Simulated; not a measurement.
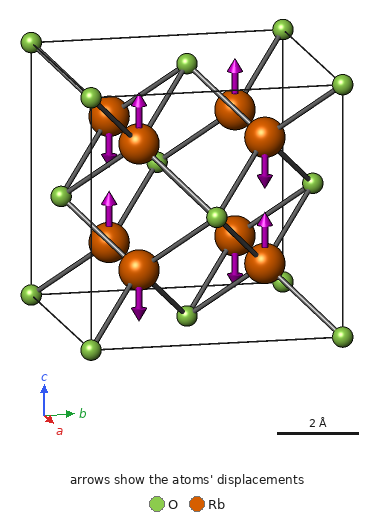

One vibrational mode of a crystal of Rb2O (a generated structure) at a fixed volume at the zone centre. Displacements are drawn as purple arrows; their common scale and sign are arbitrary. A ball-and-stick model of the conventional cell (4 times the calculation's cell), seen slightly off an axis. Lengths and directions refer to the drawn axes.

Level of theory: DFT LDA, scalar-relativistic, plane waves, PAW.

The input:
```yaml
crystal:
  lattice:
    - [0.0, 3.2094, 3.2094]
    - [3.2094, 0.0, 3.2094]
    - [3.2094, 3.2094, 0.0]
  atoms:
    - { symbol: O, position: [0.0, 0.0, 0.0] }
    - { symbol: Rb, position: [0.25, 0.25, 0.25] }
    - { symbol: Rb, position: [0.75, 0.75, 0.75] }
basis:
  ecutwfc: 420
kpoints:
  mp_grid: { grid: [8, 8, 8] }
hamiltonian:
  xc: lda
scf:
  occupations: { method: fixed }
output:
  eigenvalues: true
phonons:
  method: dfpt
  dielectric: true
  rigid_motions: translations
  eigenvectors: true
```

Run as
```bash
dft run input.yaml --threads 1 --pin off --max-ram 1228MiB --backend cpu --events-out ev --progress --plain --runs-dir out
```

Frequencies are those without the non-analytic (LO–TO) term.

> Give the symmetry, activity and frequency of this mode.

This is the T₂g mode (triply degenerate; one member of the set is drawn) at 15.6 meV, the lowest optical level, Raman-active by symmetry. The O atoms stay at rest; all motion is along c; atoms of one kind move against one another, with no net shift of their sublattice.

The LDA phonon run behind this took 2.3 min (wall time) on one thread (processor not recorded). The program was a development build.
